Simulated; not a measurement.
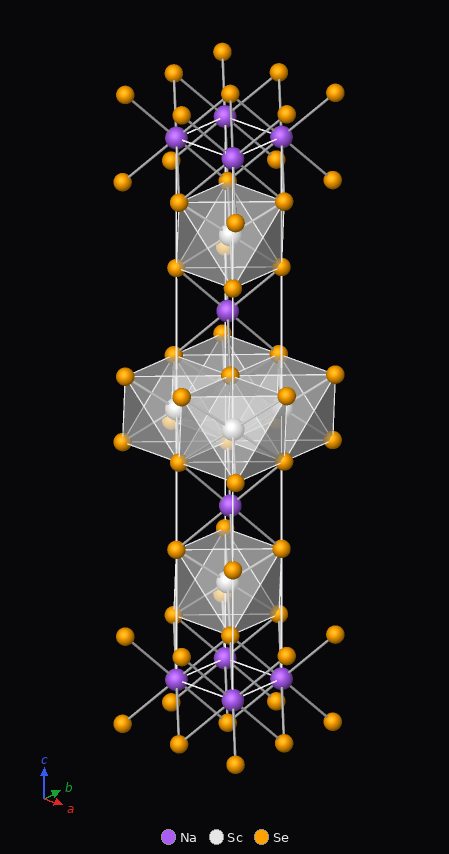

Structure drawing (polyhedral), viewed slightly off an axis. One conventional unit cell is outlined, and atoms on its boundary appear in each equivalent place. A few atoms beyond the faces are included.

NaScSe2, space group R-3m (No. 166), a = 3.91 Å, b = 3.91 Å, c = 20.71 Å, α = 90.00°, β = 90.00°, γ = 120.00°.

Theory: DFT, HSE06, plane waves, PAW. Numerical settings: a 420 eV plane-wave basis, k-points about 0.31 Å⁻¹ apart, no spin polarisation.

Predict the gap.

A semiconductor at this level, with a gap of 2.17 eV, indirect; the smallest direct gap is 3.04 eV.

Under what pressure is the structure?

The computed pressure is 0.3 GPa (compressed: it would expand).

The structure comes from a structure type filled with these elements by a generator (whether the compound takes this form wasn't checked). The cell was then strained or its atoms displaced on purpose. It was run through an electronic-structure code as a DFT input.

Cost: the HSE06 single point behind this (4 atoms in its input) took 2.5 min of wall time on 4 threads (processor not recorded). The program was a development build.
